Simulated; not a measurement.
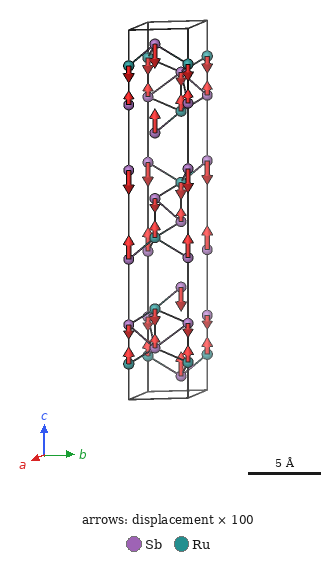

A relaxation of crystalline Sb$_{2}$Ru (built on the Na2O-166 type type). The starting structure is drawn; red arrows show the displacements (the part carried along by the change of the cell is left out), 100 times their true length.

A ball-and-stick model of the conventional cell (3 times the calculation's cell), seen slightly off an axis. Lengths and directions refer to the drawn axes.

Computed with DFT, r2SCAN+rVV10, plane waves, PAW. Set-up: plane-wave cutoff 500 eV; k-point mesh 6 × 6 × 6; occupations fermi dirac; smearing width 0.03 eV; no spin polarisation; cell and atoms relaxed; force threshold 0.01 eV/Å; at most 120 steps.

Atoms of which element are displaced furthest, and by how much?

Answer. Antimony: up to 0.018 Å, against 0.013 Å for ruthenium.

What happened in the run?

Answer. The largest moves relative to the cell, 0.018 Å, are those of Sb atoms. Largest moves by element: Sb 0.018 Å, Ru 0.013 Å. The volume changes by +1.1 %, with a = b 4.226 → 4.235 Å (+0.2 %), c 26.080 → 26.265 Å (+0.7 %). Some distances before and after: Ru–Sb 2.769 → 2.776 Å, Ru–Sb 2.601 → 2.607 Å. The space group stays R-3m (No. 166). After 1 accepted move (3 points after the start) the energy has fallen by 0.7 meV per atom. The largest force component goes from 0.09 to 0.009 eV/Å. The pressure goes from 0.85 to −0.04 GPa. The line search rejected the trial step at point 1 of the run, counted from 0. The SCF was repeated once at an unchanged geometry on a basis and grid sized afresh for the cell, which shifted the energy by 0.1 meV per atom at most. Cost: 98 s on 2 threads of Arm Neoverse V1, on a shared host, peak memory 1 GiB.
